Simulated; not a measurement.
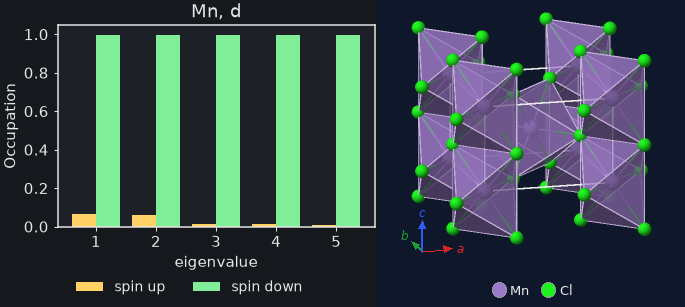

Describe the figure.

Eigenvalues of the local occupation matrix of the d shell (Löwdin-orthogonalised atomic projectors). The structure is drawn too. System: MnCl₂, space group P4_2/mnm (No. 136), 6 atoms in the cell, a structure borrowed from another compound. Level of theory: DFT with PBE, PAW plane waves, Ueff = 6.01 eV on Mn d, spin-polarised, 4×4×6 k mesh, 420 eV cutoff, Fermi-Dirac smearing of 0.011 eV.

Counting eigenvalues over 0.6 as filled, Mn has 5 filled d states (d⁵), 0 up and 5 down, high spin; the eigenvalues sum to 5.2. The small eigenvalues come from mixing with neighbours' orbitals.

The structure was built from a prototype or by substitution, so it need not be a known phase.

The run behind this (6 atoms in its input) needed 63 s of wall time on one thread (processor not recorded). The program was a development build.
